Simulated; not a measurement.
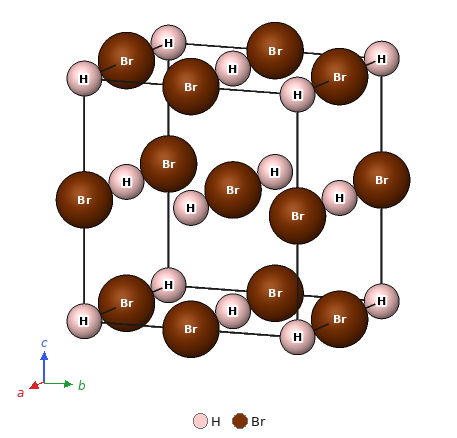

Figure: spheres-only view slightly off an axis. The frame is the conventional unit cell; atoms at its boundary are shown with their periodic copies. Cell: a = 5.37 Å, b = 5.71 Å, c = 6.10 Å, α = 90.00°, β = 90.00°, γ = 90.00°.

About the cell: it is a generated cell, made by putting these elements into a known structure type (the compound may or may not exist in this form), and it is unrelaxed. It was the input of a calculation with the program.

**What is this?**

Formula: HBr. Space group: Fmmm (No. 69). Lattice: face-centred orthorhombic. Atoms per cell: 8 (4 H, 4 Br).

Run with DFT, PAW plane waves, HSE06, spin-orbit and these settings: a cutoff energy of 420 eV, k-points about 0.52 Å⁻¹ apart, Fermi-Dirac smearing of 0.1 eV, no moments seeded, so the run stays non-magnetic, spinor wavefunctions.

**Classify it as metallic or gapped, with the value.**

No gap: in this calculation bands cross the Fermi level.

**What charge does Bader's analysis assign to each element?**

H +0.27 e; Br -0.27 e.

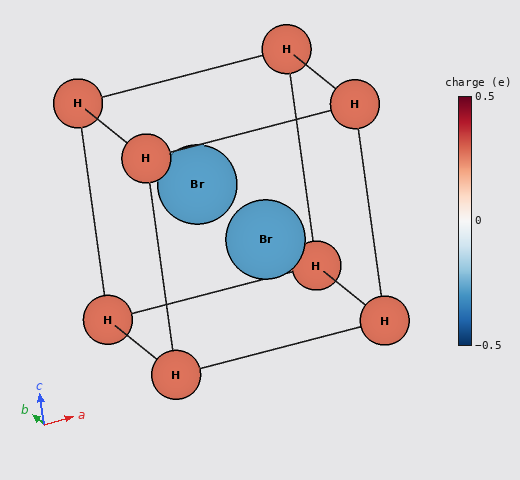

The atoms coloured by those charges. The run's cell of 2 atoms is drawn, so axes and origin can differ from the first picture.

**Is the structure in equilibrium?**

No. All forces vanish to within 0.01 eV/Å. The pressure is -8.2 GPa, so the cell would contract. The stress isn't hydrostatic: its largest component is 13.5 GPa in size.

The run behind this (2 atoms in its input) took 31 s of wall time on 2 threads (processor not recorded). The program was a development build.
